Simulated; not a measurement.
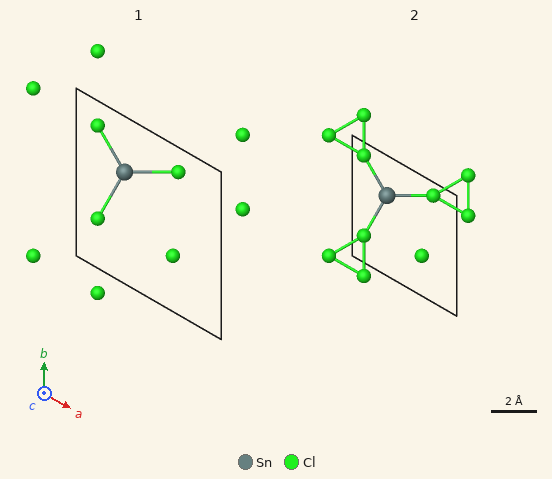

Two geometries of a crystal of SnCl2 (a generated structure, set up in P-6m2) (coarse preliminary run), drawn at one scale. One is the start of a relaxation, the other its converged end. A ball-and-stick model of the cell of the calculation, seen along the c axis.

All numbers below come from an electronic-structure code, DFT PBE, scalar-relativistic, plane waves, PAW. Settings: plane-wave cutoff 420 eV; k-point mesh 6 × 6 × 2; occupations gaussian; smearing width 0.1 eV; no spin polarisation; cell and atoms relaxed; force threshold 0.04 eV/Å; at most 70 steps.

Which one is relaxed?

Structure 1 is the relaxed one. After 12 accepted moves (14 points after the start) the energy has fallen by 3370 meV per atom. The largest force component goes from 15 to 0.03 eV/Å. The pressure goes from 35.56 to 0.22 GPa. The SCF was repeated twice at an unchanged geometry on a basis and grid sized afresh for the cell, which shifted the energy by 64.7 meV per atom at most. The largest moves relative to the cell, 0.48 Å, are those of Cl atoms. Sn stays in place. The volume changes by +41.6 %, with a = b 5.410 → 7.521 Å (+39.0 %), c 7.976 → 5.844 Å (−26.7 %). Near-neighbour distances that change, for instance: Cl–Cl 1.812 → 3.341 Å, Sn–Sn 3.988 → 2.922 Å, Cl–Cl 2.754 → 3.768 Å, Cl–Sn 2.078 → 2.413 Å. Bonds break, among them: Cl–Cl (1.81 → 3.34 Å). The space group stays P-6m2 (No. 187).

Limits of the set-up: the k-point mesh is coarse for a cell with partly filled bands; layers or molecules are held without a dispersion correction, so any spacing between them is unreliable.

Time and hardware: the PBE cell relaxation behind this (6 atoms in its input) took 1.9 min of wall time on one thread of Intel Xeon Platinum 8488C (Sapphire Rapids), with a peak memory of 0.54 GiB. Launch command: `dft run input.yaml --threads 1 --pin off --max-ram 2560MiB --backend cpu --events-out ev --progress --plain --runs-dir out`. The host was shared with other jobs. The program was a development build.
